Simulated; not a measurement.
Given this structure, the input geometry of an electronic-structure calculation (not necessarily at equilibrium), written in its standard cell:

```
Pa O
1.0
     5.64805    0.00000    0.00000
     0.00000    5.64805    0.00000
     0.00000    0.00000    5.64805
Pa O
4 8
Direct
  0.00000 0.00000 0.00000
  0.00000 0.50000 0.50000
  0.50000 0.00000 0.50000
  0.50000 0.50000 0.00000
  0.25000 0.75000 0.75000
  0.25000 0.25000 0.75000
  0.25000 0.25000 0.25000
  0.25000 0.75000 0.25000
  0.75000 0.75000 0.25000
  0.75000 0.25000 0.25000
  0.75000 0.25000 0.75000
  0.75000 0.75000 0.75000
```

**Predict the [111] zone-axis pattern (100 kV, kinematic, B = 1 Å²).**

The spots form a hexagonal net with both shortest vectors at d = 2.00 Å, 60.0° apart. They are -2 2 0 and -2 0 2. The pattern has symmetry 6mm. The lattice centring (F) removes all reflections that break h + k = 2n, h + l = 2n.

Strongest reflections with d > 0.80 Å, one of each family (|F|² from tabulated Gaussian fits of the electron scattering factors, times a small damping for the curvature of the Ewald sphere):

```csv
hkl,d (Å),I (strongest = 100)
2 0 -2,1.997,100
4 -2 -2,1.153,24
4 0 -4,0.998,14
```

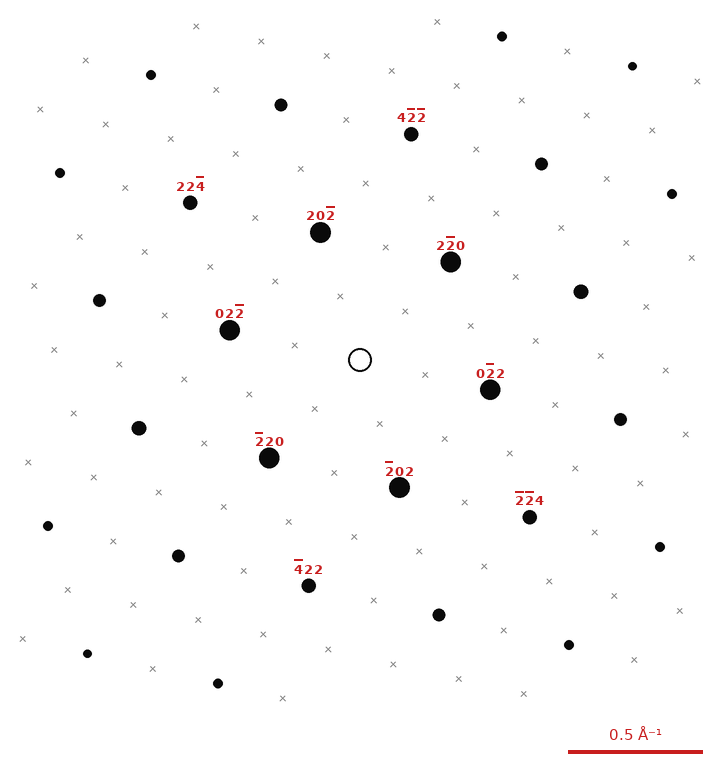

Calculated pattern, seen from the source side with [111] pointing towards the source; crosses mark the places of extinct reflections.

Run time: the PBE+U single point behind this (3 atoms in its input) needed 16 s of wall time on 2 threads (processor not recorded). Launch command: `dft run input.yaml --threads 2 --pin off --max-ram 2662MiB --backend cpu --events-out ev --progress --plain --runs-dir out`. The program was a development build.
